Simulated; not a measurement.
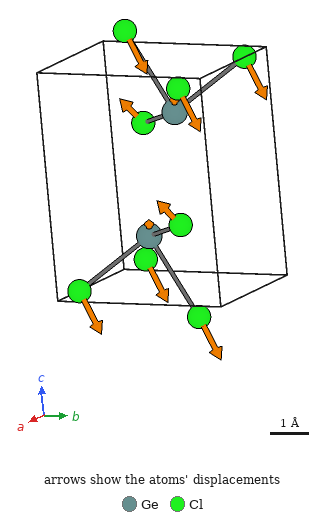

Lattice vibrations of solid GeCl2 (a generated structure), space group P-1 (No. 2), at the zone centre. The optical levels lie at 42, 61, 75, 94, 101, 109, 137, 141, 147, 163, 180, 232, 254, 271, 280 cm⁻¹. One mode is drawn. The orange arrows give the relative displacements of the atoms. The picture is a ball-and-stick view of the cell of the calculation, seen slightly off an axis.

Method: DFT PBE+D3(BJ), scalar-relativistic, plane waves, PAW. (plane-wave cutoff 420 eV; k-point mesh 6 × 4 × 4; occupations fixed; no spin polarisation)

Frequencies are those without the non-analytic (LO–TO) term.

Which of these frequencies is the drawn mode's?

Answer. The level at 180 cm⁻¹. This is the A_u mode, optical level 11 of 15, counted from below, infrared-active by symmetry. The kinetic energy is shared as Cl 91 %, Ge 9 %. Its infrared intensity is 5.7 (D/Å)²/amu.

The PBE+D3(BJ) phonon run behind this took 17 min on one thread of Arm Neoverse V2, with a peak memory of 1.7 GiB. Command: `dft run input.yaml --threads 1 --pin off --max-ram 3072MiB --backend cpu --events-out ev --progress --plain --runs-dir out`. The host was shared, and the program was a development build.
